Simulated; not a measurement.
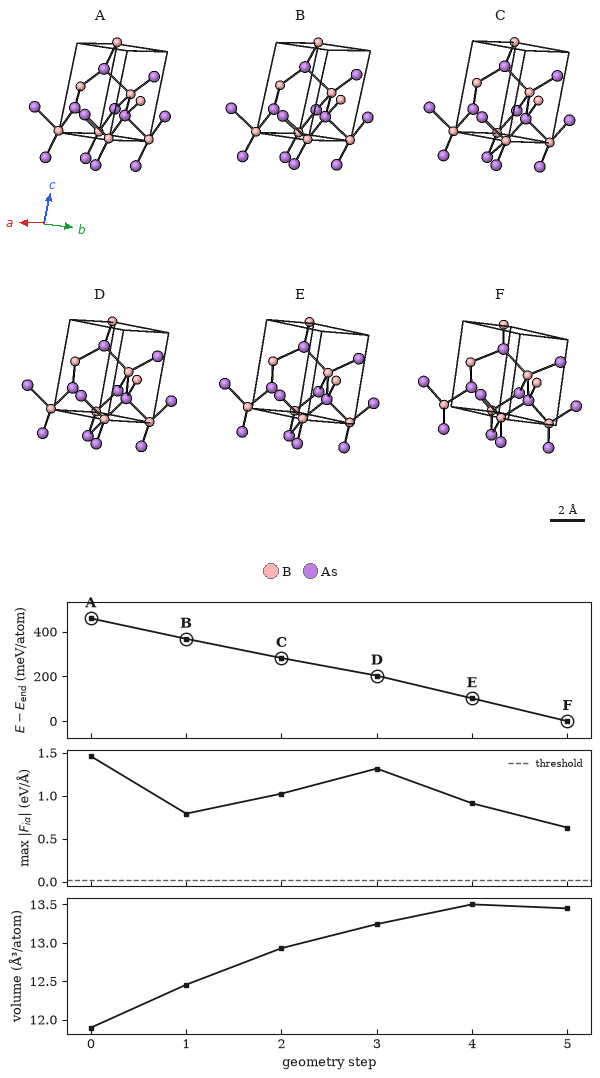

Frames of a relaxation of crystalline BAs (a generated structure, set up in P1) (coarse preliminary run), marked on the history of the run. The picture is a ball-and-stick view of the cell of the calculation, reduced to other axes, seen from a free direction. Lengths and directions refer to the drawn axes.

Computed with DFT PBE, scalar-relativistic, plane waves, PAW. (plane-wave cutoff 420 eV; k-point mesh 8 × 8 × 8; occupations gaussian; smearing width 0.2 eV; no spin polarisation; cell and atoms relaxed; force threshold 0.025 eV/Å; at most 60 steps)

Q: Describe the path.

A: The run was cut off at its time limit before the relaxation converged, so the last structure is only a point on the way. Over 5 geometry steps the energy falls by 460 meV per atom. The largest force component goes from 1.5 to 0.63 eV/Å. The pressure goes from 11.13 to −2.65 GPa. The largest move relative to the cell is that of a B atom, 0.50 Å roughly along [−1 −3 0]. Largest moves by element: B 0.50 Å, As 0.41 Å. The volume changes by +13.1 %, with a 3.152 → 3.632 Å (+15.2 %), b 3.246 → 3.645 Å (+12.3 %), c 5.572 → 5.301 Å (−4.9 %), α 91.3° → 98.0°, β 105.0° → 98.2°, γ 118.7° → 126.2°. Some distances before and after: As–B 2.489 → 3.532 Å, As–B 2.418 → 3.433 Å, As–B 2.532 → 3.118 Å, As–B 2.593 → 2.060 Å. New near contacts form: As–B (2.59 → 2.06 Å). Bond angles that change, for instance: As–B–As 172.0° → 133.0°, As–B–As 165.0° → 131.1°, B–As–B 162.8° → 130.9°. The space group stays P1 (No. 1). The run took 96 s on 1 thread of Intel(R) Xeon(R) 6975P-C (Granite Rapids), on a shared host, peak memory 0.57 GiB. From step 0 to 1: an As atom moves most (0.09 Å), volume +4.7 %, energy −91.3 meV per atom. From step 1 to 2: a B atom moves most (0.15 Å), volume +3.8 %, energy −86.0 meV per atom. From step 2 to 3: B and As atoms move most (0.06 Å), volume +2.4 %, energy −78.8 meV per atom. From step 3 to 4: B and As atoms move most (0.10 Å), volume +1.9 %, energy −102 meV per atom. From step 4 to 5: a B atom moves most (0.21 Å), volume −0.4 %, energy −102 meV per atom.

```csv
step,"E − E(0), meV/atom","largest force component, eV/Å","pressure, GPa","volume, Å³/atom"
0,0.00,1.4601,11.13,11.896
1,-91.27,0.7922,2.45,12.455
2,-177.28,1.0247,-1.32,12.931
3,-256.10,1.3167,-3.04,13.244
4,-357.63,0.9122,-4.18,13.501
5,-459.71,0.6294,-2.65,13.449
```
